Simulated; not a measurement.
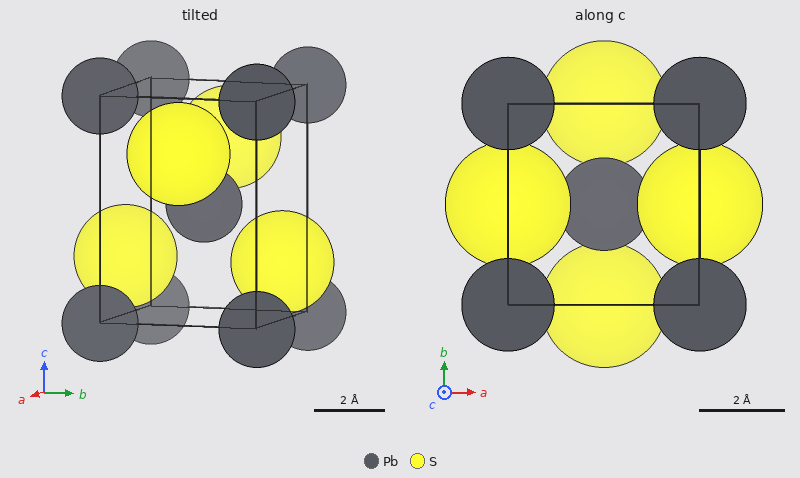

Structure drawing (space-filling), viewed slightly off an axis and along the c axis. Lines trace the edges of the conventional unit cell.

PbS, space group Imm2 (No. 44), a = 4.557 Å, b = 4.779 Å, c = 6.602 Å, α = 90.00°, β = 90.00°, γ = 90.00°. Provenance: a structure type filled with these elements by a generator (whether the compound takes this form wasn't checked). The cell was then strained or its atoms displaced on purpose. An electronic-structure calculation with the program was run on it.

This one geometry was computed with an electronic-structure code (DFT, plane waves, PAW) at three levels of theory: HSE06, PBE and r2SCAN. It was relaxed with r2SCAN and then strained.

**How does the band gap change with the level of theory?**

PBE: a gap of 0.79 eV, indirect; r2SCAN: a gap of 0.94 eV, indirect; HSE06: a gap of 1.29 eV, indirect.

**Collect the results in a table.**

| level | cutoff (eV) | k-mesh of the run's cell | gap (eV) | pressure (GPa) |
| --- | --- | --- | --- | --- |
| HSE06 | 420 | 4×4×4 | 1.29 | 0.0 |
| PBE | 420 | 6×6×6 | 0.79 | 0.7 |
| r2SCAN | 500 | 6×6×6 | 0.94 | -0.1 |

Gaps are taken on the k-mesh or band path of each run.

Wall time of the runs with 2 atoms in the input: PBE single point, 2.2 s; r2SCAN single point, 4.7 s; HSE06 single point, 25 s. They ran on 4 threads of Arm Neoverse V1. The times give a sense of scale, and aren't a controlled comparison. The hosts were shared, so the times are rough. The program was a development build.
